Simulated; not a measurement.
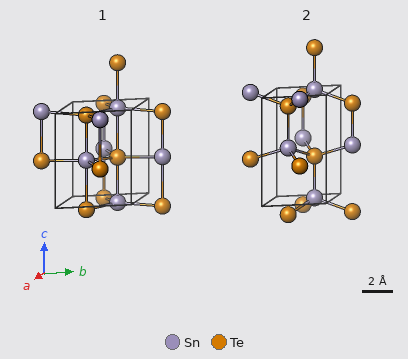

Two geometries of crystalline SnTe (a generated structure, set up in P6_3mc) (coarse preliminary run), drawn at one scale. One is the start of a relaxation, the other its converged end. Style: ball-and-stick. Shown: the cell of the calculation, slightly off an axis.

All numbers below come from DFT PBE, scalar-relativistic, plane waves, PAW. Settings: plane-wave cutoff 420 eV; k-point mesh 6 × 6 × 4; occupations gaussian; smearing width 0.1 eV; no spin polarisation; cell and atoms relaxed; force threshold 0.04 eV/Å; at most 70 steps.

Question: Which one is relaxed?

Answer: Structure 1 is the relaxed one. The largest moves relative to the cell, 0.30 Å, are those of Sn and Te atoms. By element the largest moves are Sn 0.30 Å, Te 0.30 Å. The volume changes by +22.8 %, with a = b 4.568 → 5.421 Å (+18.7 %), c 7.457 → 6.503 Å (−12.8 %). Among the contacts that change: Sn–Te 4.586 → 3.396 Å, Sn–Te 2.773 → 3.133 Å, Sn–Te 2.871 → 3.107 Å. Bond angles that change, for instance: Te–Sn–Te 108.0° → 92.6°, Sn–Te–Sn 108.0° → 92.6°, Te–Sn–Te 110.9° → 119.8°. The space group stays P6_3mc (No. 186). Over 10 accepted moves (13 points after the start) the energy falls by 552 meV per atom. The largest force component goes from 0.49 to 0.0036 eV/Å. Pressure: 15.16 GPa at the start and 0.06 GPa at the end. The line search rejected the trial step at point 8 of the run, counted from 0. The SCF was repeated twice at an unchanged geometry on a basis and grid sized afresh for the cell, which shifted the energy by 10.6 meV per atom at most. The run took 70 s on 1 thread of Intel(R) Xeon(R) 6975P-C (Granite Rapids), on a shared host, peak memory 0.47 GiB.
